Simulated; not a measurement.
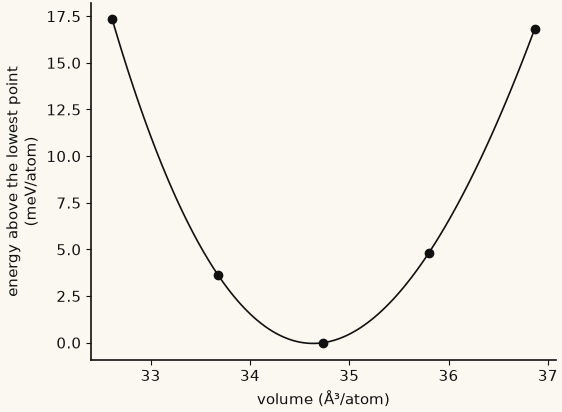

The plot gives the computed energy above the lowest point against volume for TePb, space group Fm-3m (No. 225) (one of a set of cubic test structures, which need not be the stable phase).

How it was computed, with a development build: equation of state of a cubic crystal from periodic Kohn-Sham density functional theory without spin, third-order Birch-Murnaghan fit to the free energies; pressure corrected for the finite basis. Level: HSE06, no spin-orbit coupling.

structure type rock salt; atoms in cell 2; space group number 225; lattice centring face-centred primitive; k mesh 4×4×4; occupation method Fermi–Dirac; occupation width 0.05 eV; wave cutoff 700 eV; datasets hard PAW; density tolerance 1e-10 eV; bands 23; density cutoff ratio 4; search for lower states default; exchange singularity regularized.

**How stiff is the solid, and where is its volume at rest?**

A third-order Birch–Murnaghan fit gives V0 = 34.64 Å³/atom, B0 = 42.2 GPa and B′ = 4.5.

Note: modest k-mesh, values are not fully converged in k; no spin-orbit coupling with 6p elements; pseudopotentials made with PBE, not this functional.
